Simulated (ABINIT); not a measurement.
## Single-point calculation of CoO

CoO (P-6m2, 2 atoms in the cell), computed with Kohn-Sham DFT of a periodic cell, PBEsol, DFT+U, unnamed-code PAW PBE default generated set, frozen core, spin-polarised (ABINIT 10.8.3).

The structure was built on a prototype by a generator; it need not be a known phase.

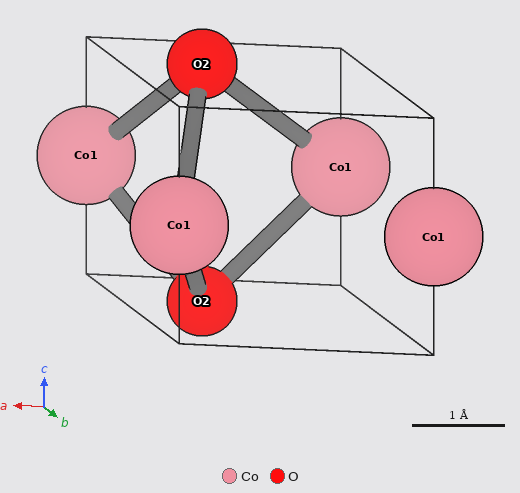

*The input geometry (ball-and-stick view of the cell of the calculation, seen at an oblique angle; atoms are numbered from 1 in the order of the input). An atom can appear more than once, as a periodic image.*

### Key numbers

| quantity | value |
| --- | --- |
| outcome | converged |
| space group (tolerance 0.01 Å) | P-6m2 (187) |
| electrons treated | 23 |
| free energy | −4415.0167 eV |
| Fermi energy | 7.649 eV |
| gap on the k-point mesh | none (metallic) |
| net moment of the cell | 2.99 μB |
| pressure | −10.77 GPa |
| largest force (length of the vector) | under 0.001 eV/Å |
| hardware | 4 threads of Arm Neoverse V2, 112 GiB of memory available, shared host |
| wall time | 61 s (CPU time 4 min) |
| peak memory | 1 GiB |

Further notes kept with the run: Cannot find the inverse of symmetry operation 3 Input symmetries do not form a group; Will try to obtain group closure by using a tripled tolsym; Succeeded to obtain group closure by using a tripled tolsym; Suppress warning about finding symmetrically equivalent atoms, as mentioned already three times. The cell is under a tension of 10.8 GPa at this level, so it is not at its volume of zero pressure.

### The input
```
# Pseudopotentials
pp_dirpath "./"
pseudos "Co.GGA_PBE-dft.xml, O.GGA_PBE-dft.xml"

# Structure
acell 3*1.0
rprim
     5.3449958572     0.0000000000     0.0000000000
    -2.6725073772     4.6289030395     0.0000000000
     0.0000000000     0.0000000000     5.1433053879
ntypat 2
znucl 27 8
natom 2
typat 1 2
xcart
     0.0000000000     0.0000000000     2.5716526940
     2.6725215041     1.5429522502     0.0000000000

# Plane-wave basis
ecut 16.0
pawecutdg 32.0
pawxcdev 0
pawovlp 30

# k points
kptopt 1
ngkpt 8 8 8
nshiftk 1
shiftk 0.0 0.0 0.0

# Exchange and correlation
ixc -116133

# Bands and occupations
nband 16
occopt 3
tsmear 0.05 eV

# Spin
nsppol 2
spinat
     0.0000000000     0.0000000000     2.0000000000
     0.0000000000     0.0000000000     0.0000000000

# DFT+U
usepawu 4
lpawu 2 -1
upawu 6.2 0.0 eV
jpawu 0.7 0.0 eV

# SCF cycle
nstep 100
tolvrs 1.0e-9

# Output
iomode 3
prtwf 0
prtden 0
prteig 0
prtebands 0
```

Launched with:
```bash
mpirun --bind-to none -np 4 abinit run.abi > log 2>&1
```

### Log
```
.Version 10.8.3 of ABINIT
 Symmetries : space group P-6 m 2 (#187); Bravais hP (primitive hexag.)
================================================================================
 Values of the parameters that define the memory need of the present run
     intxc =       0    ionmov =       0      iscf =      17    lmnmax =      31
     lnmax =       9     mgfft =      20  mpssoang =       4    mqgrid =    3001
     natom =       2  nloc_mem =       2    nspden =       2   nspinor =       1
    nsppol =       2      nsym =      12    n1xccc =       1    ntypat =       2
    occopt =       3   xclevel =       2
       mpw =         401          nfft =        8000          nkpt =          50
Pmy_natom=         1
 PAW method is used; the additional fine FFT grid is defined by:
   mgfftf=        30    nfftf =     27000
================================================================================
================================================================================

--------------------------------------------------------------------------------
------------- Echo of variables that govern the present computation ------------
--------------------------------------------------------------------------------
 -outvars: echo values of preprocessed input variables --------
            acell      5.3449985848E+00  5.3449985848E+00  5.1433053879E+00 Bohr
              amu      5.89332000E+01  1.59994000E+01
             ecut      1.60000000E+01 Hartree
              ixc     -116133
            jpawu      2.57245255E-02  0.00000000E+00 Hartree
         kptrlatt        8    0    0      0    8    0      0    0    8
          kptrlen      4.11464431E+01
            lpawu           2      -1
            natom           2
            nband          16
            ngfft          20      20      20
          ngfftdg          30      30      30
             nkpt          50
           nspden           2
           nsppol           2
            nstep         100
             nsym          12
           ntypat           2
           occopt           3
        pawecutdg      3.20000000E+01 Hartree
          pawovlp      3.0000000000E+01
         pawxcdev           0
           prtden           0
        prtebands           0
           prteig           0
            prtwf           0
            rprim      1.0000000000E+00  0.0000000000E+00  0.0000000000E+00
                      -5.0000000000E-01  8.6602540378E-01  0.0000000000E+00
                       0.0000000000E+00  0.0000000000E+00  1.0000000000E+00
          spgroup         187
           spinat      0.0000000000E+00  0.0000000000E+00  2.0000000000E+00
                       0.0000000000E+00  0.0000000000E+00  0.0000000000E+00
           tolvrs      1.00000000E-09
           tsmear      1.83746611E-03 Hartree
            typat      1  2
            upawu      2.27845797E-01  0.00000000E+00 Hartree
          usepawu           4
           useylm           1
           xangst      0.0000000000E+00  0.0000000000E+00  1.3608599991E+00
                       1.4142257207E+00  8.1650360057E-01  2.6458751465E-11
            xcart      0.0000000000E+00  0.0000000000E+00  2.5716526940E+00
                       2.6724992924E+00  1.5429681859E+00  4.9999793902E-11
             xred      0.0000000000E+00  0.0000000000E+00  5.0000000001E-01
                       6.6666666667E-01  3.3333333333E-01  9.7213348482E-12
            znucl       27.00000    8.00000

================================================================================

 chkinp: Checking input parameters for consistency.

================================================================================
== DATASET  1 ==================================================================

--- !DatasetInfo
iteration_state: {dtset: 1, }
dimensions: {natom: 2, nkpt: 50, mband: 16, nsppol: 2, nspinor: 1, nspden: 2, mpw: 401, }
cutoff_energies: {ecut:  16.0, pawecutdg:  32.0, }
electrons: {nelect:   2.30000000E+01, charge:   0.00000000E+00, occopt:   3.00000000E+00, tsmear:   1.83746611E-03, }
meta: {optdriver: 0, ionmov: 0, optcell: 0, iscf: 17, paral_kgb: 0, }
...

 Real(R)+Recip(G) space primitive vectors, cartesian coordinates (Bohr,Bohr^-1):
 R(1)=  5.3449986  0.0000000  0.0000000  G(1)=  0.1870908  0.1080169  0.0000000
 R(2)= -2.6724993  4.6289046  0.0000000  G(2)=  0.0000000  0.2160338  0.0000000
 R(3)=  0.0000000  0.0000000  5.1433054  G(3)=  0.0000000  0.0000000  0.1944275
 Unit cell volume ucvol=  1.2725303E+02 bohr^3
 Angles (23,13,12)=  9.00000000E+01  9.00000000E+01  1.20000000E+02 degrees

 Coarse grid specifications (used for wave-functions):

 getcut: wavevector=  0.0000  0.0000  0.0000  ngfft=  20  20  20
         ecut(hartree)=     16.000   => boxcut(ratio)=   2.07806

 Fine grid specifications (used for densities):

 getcut: wavevector=  0.0000  0.0000  0.0000  ngfft=  30  30  30
         ecut(hartree)=     32.000   => boxcut(ratio)=   2.20574

 getcut : COMMENT -
  Note that boxcut > 2.2 ; recall that boxcut=Gcut(box)/Gcut(sphere) = 2
  is sufficient for exact treatment of convolution.
  Such a large boxcut is a waste : you could raise ecut
  e.g. ecut=   38.922435 Hartrees makes boxcut=2

--- Pseudopotential description ------------------------------------------------
- pspini: atom type   1  psp file is ./Co.GGA_PBE-dft.xml
 Pseudopotential format is: paw10
 basis_size (lnmax)=  9 (lmn_size= 31), orbitals=   0   0   0   1   1   2   2   2   3
 Spheres core radius: rc_sph= 2.62860904
 Shapefunction is NUMERIC type: directly read from atomic data file
 Radius for shape functions =  2.62860904
 Compensation charge density is not taken into account in XC energy/potential

- pspini: atom type   2  psp file is ./O.GGA_PBE-dft.xml
 Pseudopotential format is: paw10
 basis_size (lnmax)=  5 (lmn_size= 13), orbitals=   0   0   1   1   2
 Spheres core radius: rc_sph= 1.79523982
 Shapefunction is NUMERIC type: directly read from atomic data file
 Radius for shape functions =  1.79523982
 Compensation charge density is not taken into account in XC energy/potential

   6.09525119E+02                                ecore*ucvol(ha*bohr**3)
--------------------------------------------------------------------------------

 ******************************************
 DFT+U Method used: FLL with no spin polarization in the xc functional
 ******************************************

================================================================================

--- !BeginCycle
iteration_state: {dtset: 1, }
solver: {iscf: 17, nstep: 100, nline: 4, wfoptalg: 10, }
tolerances: {tolvrs: 1.00E-09, }
...

     iter   Etot(hartree)      deltaE(h)  residm     nres2   difmagsph maxmagsph
 ETOT  1  -161.04838390432    -1.610E+02 5.590E+00 5.803E+01 9.193E-01 9.193E-01
 ETOT  2  -162.42717246888    -1.379E+00 1.282E-01 2.379E+02 2.071E+00 2.990E+00
 ETOT  3  -162.17807102371     2.491E-01 4.596E-02 2.462E+01 2.374E-01 2.752E+00
 ETOT  4  -162.19342027551    -1.535E-02 1.197E-01 2.361E+01 2.249E-02 2.774E+00
 ETOT  5  -162.21211304487    -1.869E-02 5.436E-03 1.928E+01 3.186E-03 2.770E+00
 ETOT  6  -162.21680690470    -4.694E-03 4.410E-03 1.766E+01 1.151E-03 2.769E+00
 ETOT  7  -162.23966481524    -2.286E-02 3.860E-02 5.593E+00 7.222E-03 2.763E+00
 ETOT  8  -162.24078058880    -1.116E-03 1.351E-02 2.088E+00 1.276E-02 2.750E+00
 ETOT  9  -162.24691440795    -6.134E-03 3.590E-03 1.226E+00 4.895E-03 2.745E+00
 ETOT 10  -162.24864328532    -1.729E-03 3.180E-03 6.104E-01 4.726E-02 2.698E+00
 ETOT 11  -162.24880092501    -1.576E-04 1.602E-03 1.446E-01 2.857E-02 2.727E+00
 ETOT 12  -162.24872045827     8.047E-05 7.931E-04 4.095E-02 6.941E-03 2.720E+00
 ETOT 13  -162.24882689714    -1.064E-04 1.103E-03 1.024E-02 7.311E-04 2.720E+00
 ETOT 14  -162.24886756939    -4.067E-05 1.836E-03 8.352E-05 7.954E-04 2.721E+00
 ETOT 15  -162.24886948564    -1.916E-06 1.188E-03 2.028E-05 4.004E-05 2.721E+00
 ETOT 16  -162.24886951377    -2.814E-08 4.141E-03 4.386E-05 1.686E-04 2.720E+00
 ETOT 17  -162.24886948440     2.937E-08 1.080E-03 1.302E-06 2.112E-04 2.721E+00
 ETOT 18  -162.24886948633    -1.932E-09 3.147E-03 4.835E-07 7.681E-06 2.721E+00
 ETOT 19  -162.24886948552     8.099E-10 8.185E-04 1.426E-07 2.736E-05 2.721E+00
 ETOT 20  -162.24886948547     4.894E-11 1.452E-03 2.664E-08 5.335E-06 2.721E+00
 ETOT 21  -162.24886948547     7.873E-12 5.466E-04 1.104E-08 2.487E-06 2.721E+00
 ETOT 22  -162.24886948545     1.293E-11 5.356E-04 3.186E-10 4.570E-06 2.721E+00

 At SCF step   22       nres2   =  3.19E-10 < tolvrs=  1.00E-09 =>converged.

 Cartesian components of stress tensor (hartree/bohr^3)
  sigma(1 1)=  2.96558295E-04  sigma(3 2)=  0.00000000E+00
  sigma(2 2)=  2.96558295E-04  sigma(3 1)=  0.00000000E+00
  sigma(3 3)=  5.05075713E-04  sigma(2 1)=  0.00000000E+00

--- !ResultsGS
iteration_state: {dtset: 1, }
comment   : Summary of ground state results
lattice_vectors:
- [  5.3449986,   0.0000000,   0.0000000, ]
- [ -2.6724993,   4.6289046,   0.0000000, ]
- [  0.0000000,   0.0000000,   5.1433054, ]
lattice_lengths: [   5.34500,    5.34500,    5.14331, ]
lattice_angles: [ 90.000,  90.000, 120.000, ] # degrees, (23, 13, 12)
lattice_volume:   1.2725303E+02
convergence: {deltae:  1.293E-11, res2:  3.186E-10, residm:  5.356E-04, diffor: null, }
etotal    :  -1.62248869E+02
entropy   :   0.00000000E+00
fermie    :   2.81091943E-01
cartesian_stress_tensor: # hartree/bohr^3
- [  2.96558295E-04,   0.00000000E+00,   0.00000000E+00, ]
- [  0.00000000E+00,   2.96558295E-04,   0.00000000E+00, ]
- [  0.00000000E+00,   0.00000000E+00,   5.05075713E-04, ]
pressure_GPa:  -1.0770E+01
xred      :
- [  0.0000E+00,   0.0000E+00,   5.0000E-01, Co]
- [  6.6667E-01,   3.3333E-01,   9.7213E-12,  O]
cartesian_forces: # hartree/bohr
- [  1.57427849E-30,  -9.08910112E-31,  -0.00000000E+00, ]
- [ -1.57427849E-30,   9.08910112E-31,  -0.00000000E+00, ]
force_length_stats: {min:   1.81782022E-30, max:   1.81782022E-30, mean:   1.81782022E-30, }
...

 Integrated electronic and magnetization densities in atomic spheres:
 ------------------------------------------------------------------------------------------------------------
 Radius=ratsph(iatom), smearing ratsm=  0.0000. Diff(up-dn)=approximate z local magnetic moment.
    Atom    Radius    up_density   dn_density  Total(up+dn)  Diff(up-dn)
    1 Co   2.62861     9.752955     7.032364     16.785319     2.720592
    2  O   1.79524     2.977294     2.710345      5.687639     0.266949
 ------------------------------------------------------------------------------------------------------------
  Sum:                12.730249     9.742709     22.472958     2.987541
 Total magnetization (from the atomic spheres):                2.987541
 Total magnetization (exact up - dn):                          2.994756

 ---------- DFT+U DATA ---------------------------------------------------

 ====== For Atom     1, occupations for correlated orbitals. lpawu =   2

 Atom   1. Occ. for lpawu and for spin  1 =   5.08136
 Atom   1. Occ. for lpawu and for spin  2 =   2.32986
 => On atom   1,  local Mag. for lpawu is       -2.751499

 == Occupation matrix for correlated orbitals:

 Occupation matrix for spin  1
     1.00217    0.00000    0.00000    0.00000    0.00000
     0.00000    1.04095    0.00000    0.00000    0.00000
     0.00000    0.00000    0.99512    0.00000    0.00000
     0.00000    0.00000    0.00000    1.04095    0.00000
     0.00000    0.00000    0.00000    0.00000    1.00217

 Occupation matrix for spin  2
     0.54749    0.00000    0.00000    0.00000    0.00000
     0.00000    0.12696    0.00000    0.00000    0.00000
     0.00000    0.00000    0.98096    0.00000    0.00000
     0.00000    0.00000    0.00000    0.12696    0.00000
     0.00000    0.00000    0.00000    0.00000    0.54749

================================================================================

 ----iterations are completed or convergence reached----

 Mean square residual over all n,k,spin=   49.472E-08; max=  53.564E-05
 reduced coordinates (array xred) for    2 atoms
       0.000000000000      0.000000000000      0.500000000010
       0.666666666667      0.333333333333      0.000000000010
 rms dE/dt=  9.7162E-30; max dE/dt=  1.6829E-29; dE/dt below (all hartree)
    1       0.000000000000      0.000000000000      0.000000000000
    2       0.000000000000     -0.000000000000      0.000000000000

 cartesian coordinates (angstrom) at end:
    1      0.00000000000000     0.00000000000000     1.36085999909888
    2      1.41422572074199     0.81650360056528     0.00000000002646

 cartesian forces (hartree/bohr) at end:
    1      0.00000000000000    -0.00000000000000    -0.00000000000000
    2     -0.00000000000000     0.00000000000000    -0.00000000000000
 frms,max,avg= 1.0495190E-30 1.5742785E-30   0.000E+00  0.000E+00  0.000E+00 h/b

 cartesian forces (eV/Angstrom) at end:
    1      0.00000000000000    -0.00000000000000    -0.00000000000000
    2     -0.00000000000000     0.00000000000000    -0.00000000000000
 frms,max,avg= 5.3968437E-29 8.0952655E-29   0.000E+00  0.000E+00  0.000E+00 e/A
 length scales=  5.344998584834  5.344998584834  5.143305387900 bohr
              =  2.828451441484  2.828451441484  2.721719998145 angstroms
 Fermi (or HOMO) energy (hartree) =   0.28109   Average Vxc (hartree)=  -0.46508
 Magnetization (Bohr magneton)=  2.99475178E+00
 Total spin up =  1.29973759E+01   Total spin down =  1.00026241E+01
 Eigenvalues (hartree) for nkpt=  50  k points, SPIN UP:
 kpt#   1, nband= 16, wtk=  0.00195, kpt=  0.0000  0.0000  0.0000 (reduced coord)
  -3.19728   -1.85408   -1.85408   -1.84942   -0.42293    0.06109    0.06109    0.07118
   0.10586    0.10586    0.19546    0.26086    0.26086    0.34280    0.79616    0.89154
      occupation numbers for kpt#   1
   1.00000    1.00000    1.00000    1.00000    1.00000    1.00000    1.00000    1.00000
   1.00000    1.00000    1.00000    0.99998    0.99998    0.00000    0.00000    0.00000
 prteigrs : prtvol=0 or 1, do not print more k-points.

 Eigenvalues (hartree) for nkpt=  50  k points, SPIN DOWN:
 kpt#   1, nband= 16, wtk=  0.00195, kpt=  0.0000  0.0000  0.0000 (reduced coord)
  -3.19728   -1.85408   -1.85408   -1.84942   -0.42283    0.11854    0.16444    0.16444
   0.19546    0.31968    0.31968    0.34399    0.37713    0.37713    0.82244    0.90839
      occupation numbers for kpt#   1
   1.00000    1.00000    1.00000    1.00000    1.00000    1.00000    1.00000    1.00000
   1.00000    0.00000    0.00000    0.00000    0.00000    0.00000    0.00000    0.00000
 prteigrs : prtvol=0 or 1, do not print more k-points.

--- !EnergyTerms
iteration_state     : {dtset: 1, }
comment             : Components of total free energy in Hartree
kinetic             :  2.27344530408954E+01
hartree             :  5.13931156417542E+01
xc                  : -8.32710086973440E+00
Ewald energy        : -1.06723634726118E+02
psp_core            :  4.78986723188075E+00
local_psp           : -1.30110037437716E+02
PAW spherical_terms :  3.99485739168014E+00
internal            : -1.62248479727358E+02
'-kT*entropy'       : -3.89031044789615E-04
total_energy        : -1.62248868758402E+02
total_energy_eV     : -4.41501663575836E+03
...

--- !EnergyTermsDC
iteration_state     : {dtset: 1, }
comment             : '"Double-counting" decomposition of free energy'
band_energy         : -1.64729689477692E+01
Ewald energy        : -1.06723634726118E+02
psp_core            :  4.78986723188075E+00
xc_dc               : -4.89623988683955E+01
PAW spherical_terms :  5.12065485599364E+00
internal            : -1.62248480454408E+02
'-kT*entropy'       : -3.89031044789615E-04
total_energy_dc     : -1.62248869485453E+02
total_energy_dc_eV  : -4.41501665554243E+03
...

--- !EnergyTermsWithPAWCore
iteration_state     : {dtset: 1, }
comment             : 'Components of total free energy, including PAW core contributions'
Total energy        : -1.45615624102032E+03
Total energy DC     : -1.45615624174737E+03
Total energy (eV)   : -3.96240299088998E+04
Total energy DC (eV): -3.96240299286838E+04
...

 Cartesian components of stress tensor (hartree/bohr^3)
  sigma(1 1)=  2.96558295E-04  sigma(3 2)=  0.00000000E+00
  sigma(2 2)=  2.96558295E-04  sigma(3 1)=  0.00000000E+00
  sigma(3 3)=  5.05075713E-04  sigma(2 1)=  0.00000000E+00

-Cartesian components of stress tensor (GPa)         [Pressure= -1.0770E+01 GPa]
- sigma(1 1)=  8.72504626E+00  sigma(3 2)=  0.00000000E+00
- sigma(2 2)=  8.72504626E+00  sigma(3 1)=  0.00000000E+00
- sigma(3 3)=  1.48598405E+01  sigma(2 1)=  0.00000000E+00

== END DATASET(S) ==============================================================
================================================================================

 -outvars: echo values of variables after computation  --------
            acell      5.3449985848E+00  5.3449985848E+00  5.1433053879E+00 Bohr
           etotal     -1.6224886949E+02
            fcart      1.5742784940E-30 -9.0891011227E-31 -0.0000000000E+00
                      -1.5742784940E-30  9.0891011227E-31 -0.0000000000E+00
            rprim      1.0000000000E+00  0.0000000000E+00  0.0000000000E+00
                      -5.0000000000E-01  8.6602540378E-01  0.0000000000E+00
                       0.0000000000E+00  0.0000000000E+00  1.0000000000E+00
           strten      2.9655829472E-04  2.9655829472E-04  5.0507571264E-04
                       0.0000000000E+00  0.0000000000E+00  0.0000000000E+00
           xangst      0.0000000000E+00  0.0000000000E+00  1.3608599991E+00
                       1.4142257207E+00  8.1650360057E-01  2.6458751465E-11
             xred      0.0000000000E+00  0.0000000000E+00  5.0000000001E-01
                       6.6666666667E-01  3.3333333333E-01  9.7213348482E-12
 Calculation completed.
```
